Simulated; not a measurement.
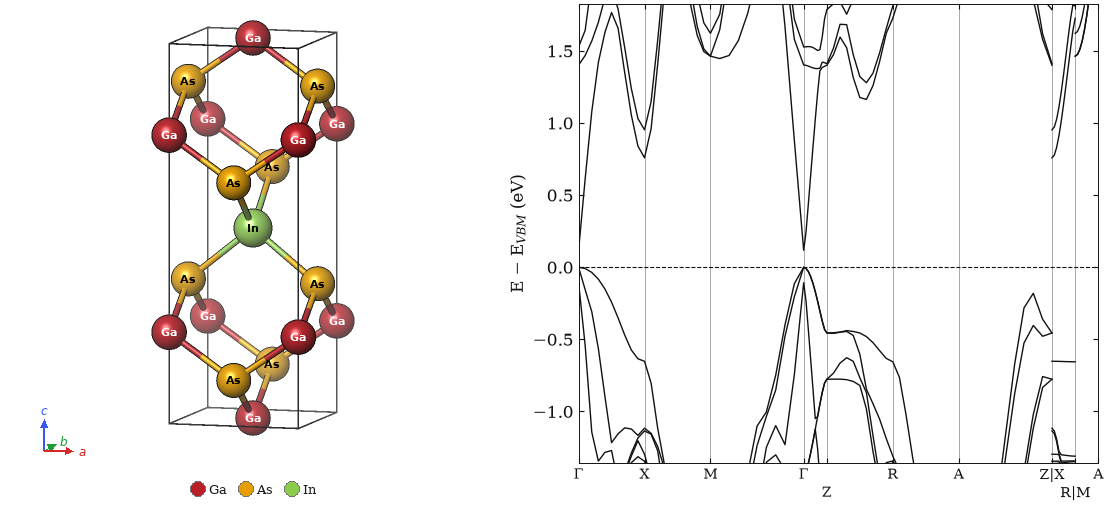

Band structure of InGa₃As₄, space group P-4m2 (No. 115), 8 atoms in the cell, beside the structure. DFT, PBE, plane waves, PAW, no spin polarisation, 6×6×2 k mesh, 420 eV cutoff, Fermi-Dirac smearing of 0.02 eV. Energies are counted from the top of the valence band.

The bands leave a gap. The gap along this path is 0.12 eV and direct: both edges lie at Γ. Two bands meet at the valence-band top at Γ: it is doubly degenerate (spin aside). The next level lies only 0.11 eV lower. The direct gaps are 1.86 eV at Z, 1.41 eV at X and 0.12 eV at Γ.

Time and hardware: the PBE band structure behind this needed 9 s of wall time on 4 threads of Intel Xeon 6975P-C (Granite Rapids). Shared host; development build.
